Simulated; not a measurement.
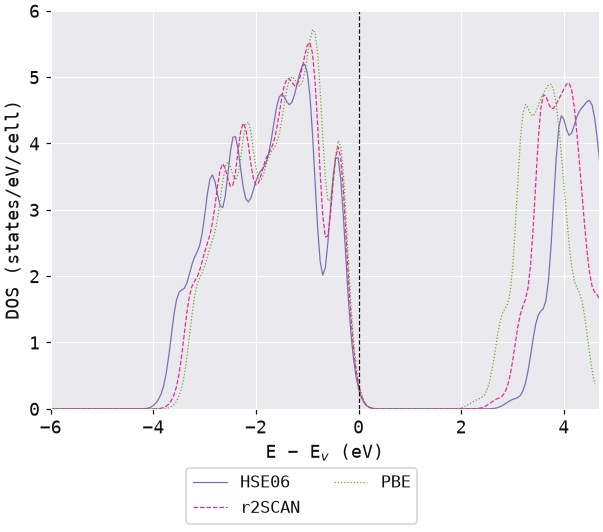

Total densities of states of PbI₂, space group P-3m1, 3 atoms in the cell, 1T (CdI2) bulk type, hydrostatic strain −0.5%, by three methods on the same cell. The curves are built from the levels of the k mesh with Gaussians 0.3 eV wide, which also blur the band edges. Each is counted from its own valence-band top.

> How do the methods compare?

HSE06 gives a gap of 2.90 eV, r2SCAN gives a gap of 2.60 eV and PBE gives a gap of 2.20 eV. In the window shown, the tallest filled peak lies at −1.0 eV in HSE06, −0.9 eV in r2SCAN and −0.9 eV in PBE.

Settings. HSE06: DFT, HSE06, plane waves, PAW, no spin polarisation, 6×6×4 k mesh, 420 eV cutoff. r2SCAN: DFT, r2SCAN, plane waves, PAW, no spin polarisation, 6×6×4 k mesh, 500 eV cutoff. PBE: DFT, PBE, plane waves, PAW, no spin polarisation, 6×6×4 k mesh, 420 eV cutoff, Fermi-Dirac smearing of 0.02 eV.

Spin-orbit coupling is left out, which matters for Pb and I.

Wall times with 3 atoms in the input: PBE single point, 2 s; r2SCAN single point, 4.2 s; HSE06 single point, 2.1 min. They ran on 4 threads of Arm Neoverse V1. The times give a sense of scale, and aren't a controlled comparison. The hosts were shared, and the program was a development build.
